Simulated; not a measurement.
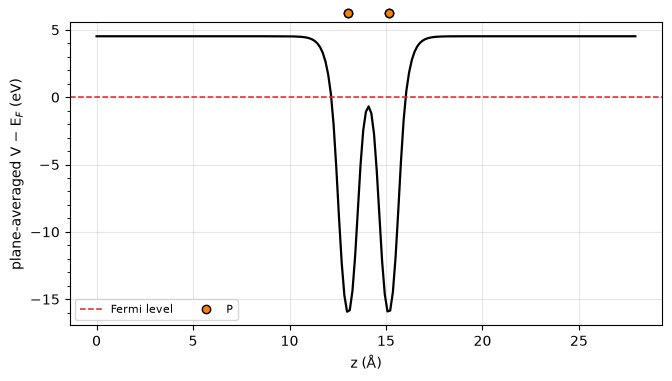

Figure 1: P. Plane average of the electrostatic potential energy of an electron across the slab. Circles mark the heights of the atoms.

Level of theory: DFT PBE+D3(BJ), scalar-relativistic, plane waves, PAW.

In a PAW calculation such maps are meaningful between the atoms, not at the nuclei.

```cif
data_structure
_symmetry_space_group_name_H-M 'P 1'
_symmetry_Int_Tables_number 1
_cell_length_a 3.3136
_cell_length_b 4.3763
_cell_length_c 28.0616
_cell_angle_alpha 90.000
_cell_angle_beta 90.000
_cell_angle_gamma 90.000
_cell_volume 406.93
loop_
_atom_site_label
_atom_site_type_symbol
_atom_site_fract_x
_atom_site_fract_y
_atom_site_fract_z
_atom_site_occupancy
P1 P 0.00000 0.08056 0.36101 1
P2 P 0.00000 0.91944 0.28510 1
P3 P 0.50000 0.58056 0.28510 1
P4 P 0.50000 0.41944 0.36101 1
```

How far above the Fermi level of the calculation is the vacuum level?

4.5 eV. The slab has a gap, so the Fermi level lies inside it and this isn't a work function in the metallic sense.

What are the slab's thickness and the vacuum gap?

The outermost nuclei are 2.1 Å apart, in 2 atomic planes; the empty part of the cell is 25.9 Å wide.

Cost: the PBE+D3(BJ) relaxation behind this (4 atoms in its input) took 4.6 s (wall time) on 4 threads of Intel Xeon 6975P-C (Granite Rapids), with a peak memory of 0.76 GiB. Launch command: `dft run input.yaml --threads 4 --pin off --max-ram 14336MiB --backend cpu --events-out ev --progress --plain --runs-dir out`. The host was shared with other jobs. The program was a development build.
